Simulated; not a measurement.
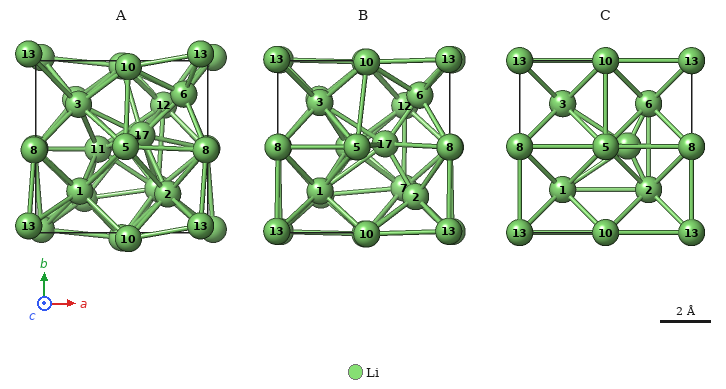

3 geometries from one relaxation of a defect cell of composition Li, in shuffled order. Style: ball-and-stick. Shown: the cell of the calculation (origin shifted), along the c axis.

It is an interstitial Li in bcc Li. The run prepares the start of a later molecular dynamics calculation, from a guessed geometry.

Theory: DFT PBE, scalar-relativistic, plane waves, PAW. Set-up: plane-wave cutoff 420 eV; k-point mesh 2 × 2 × 2; occupations fermi dirac; smearing width 0.05 eV; no spin polarisation; atoms relaxed in a fixed cell; force threshold 0.08 eV/Å; at most 25 steps.

Question: Put them in the order of the run, from the start to the converged end.

Answer: C, B, A. They are steps 0, 4, 7, at +1.719 eV per cell of the calculation, +0.136 eV per cell of the calculation relative to the last. The atom that moves furthest is a Li atom (1.11 Å roughly along [−2 0 −1]). The cell stays as it was. Some distances before and after: Li–Li 3.022 → 4.829 Å, Li–Li 3.022 → 4.071 Å, Li–Li 3.930 → 2.978 Å, Li–Li 3.954 → 3.068 Å. Among the angles between lasting bonds that change: Li–Li–Li 104.3° → 149.8°, Li–Li–Li 180.0° → 135.9°, Li–Li–Li 180.0° → 137.9°. After 7 geometry steps the energy has fallen by 1.719 eV per cell of the calculation. Largest force component: 1.6 eV/Å at the start, 0.074 eV/Å at the end.

Limits of the set-up: the k-point mesh may be coarse for a cell with partly filled bands; the program's low-accuracy preset was used; the periodic images lie only 7.0 Å apart, so the values are limited by the cell's size.

Time and hardware: a run of the PBE relaxation behind this (17 atoms in its input) took 57 s of wall time on one thread of Intel Xeon Platinum 8175M (Skylake/Cascade Lake). Command: `dft run input.yaml --threads 1 --pin off --max-ram 3072MiB --backend cpu --events-out ev --progress --plain --runs-dir out`. The host was shared with other jobs. The program was a development build.
